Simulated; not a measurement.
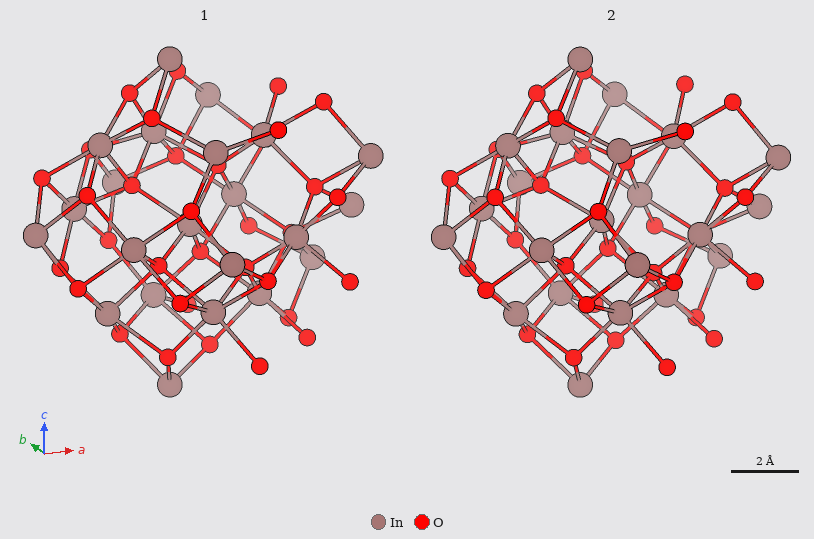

Two geometries of a defect cell of composition In₃₂O₄₆, drawn at one scale. One is the start of a relaxation, the other its converged end. The picture is a ball-and-stick view of the atoms within 5.8 Å of the atom that moves most (axes of the cell of the calculation (origin shifted)), seen slightly off an axis.

Method: DFT, PBEsol, PAW, plane waves. Settings: plane-wave cutoff 420 eV; k-point mesh 1 × 1 × 1; mesh shifted by (0.25, 0.25, 0.25); collinear spin; atoms relaxed in a fixed cell; force threshold 0.03 eV/Å; at most 80 steps.

Which one is relaxed?

Answer. Structure 1 is the relaxed one. The energy falls by 0.927 eV per cell of the calculation in 5 geometry steps. The largest force component goes from 1.2 to 0.012 eV/Å. The largest moves, 0.22 Å, are those of In atoms. By element the largest moves are In 0.22 Å, O 0.16 Å. The cell doesn't change. Some distances before and after: In–O 2.243 → 2.152 Å, In–O 2.145 → 2.237 Å, In–O 2.268 → 2.356 Å, In–O 2.128 → 2.214 Å. Among the angles between lasting bonds that change: In–O–In 99.5° → 114.6°, O–In–O 165.8° → 156.0°, O–In–O 178.4° → 169.3°. The program noted that the starting moments weren't kept. Cost: 13 s on 1 × NVIDIA GB300 Max-Q with 8 threads of Arm Neoverse-V2, peak memory 2.2 GiB.
